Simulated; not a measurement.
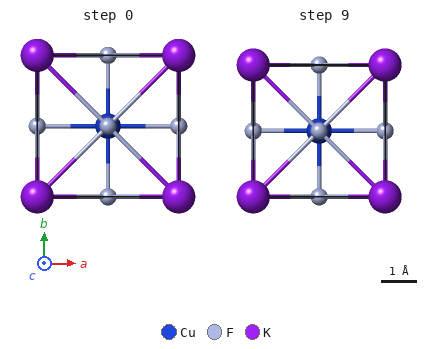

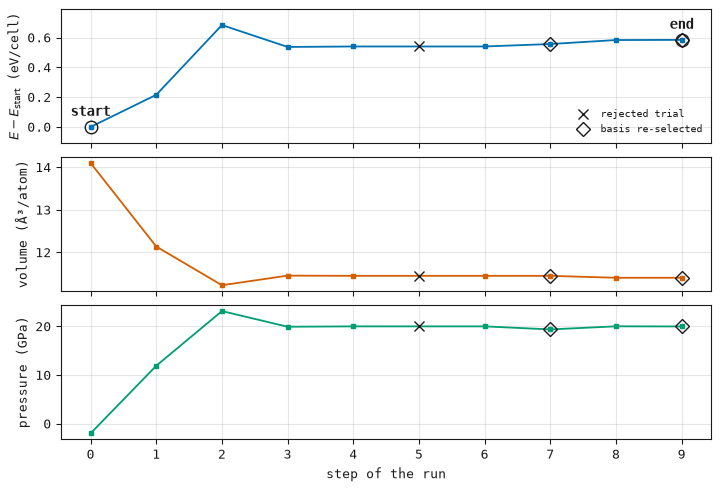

First and last geometry of a relaxation of solid KCuF3 (a generated structure, set up in Pm-3m), with the history of the run. The picture is a ball-and-stick view of the cell of the calculation, seen along the c axis.

The start is a swapped structure.

Computed with an electronic-structure code, DFT, PAW plane waves, PBE+U, spin-orbit. (plane-wave cutoff 420 eV; k-point mesh 6 × 6 × 6; occupations fermi dirac; smearing width 0.1 eV; spin-orbit; potentials kind: paw_fr; cell and atoms relaxed; at most 80 steps)

**Read the history and describe the run.**

It converged. The energy rises by 0.584 eV per cell of the calculation in 6 accepted moves (9 points after the start). With the target pressure of 20 GPa, the enthalpy E + pV changes by −1.098 eV per cell of the calculation. All forces vanish by symmetry, so only the cell relaxes. Pressure: −1.98 GPa at the start and 19.99 GPa at the end. The line search rejected the trial step at point 5 of the run, counted from 0. At 2 points the geometry stayed and the basis and grid were re-selected for the new cell (energy shift of 16.4 meV per cell of the calculation at most each time). The atoms keep their places relative to the cell (all moves are under 0.005 Å). Cell: a = b = c 4.131 → 3.849 Å (−6.8 %). Volume −19.1 %. Among the contacts that change: Cu–K 3.578 → 3.333 Å, F–K 2.921 → 2.722 Å, Cu–F 2.066 → 1.924 Å. The space group stays Pm-3m (No. 221). The run took about 70 core-minutes on a shared host.
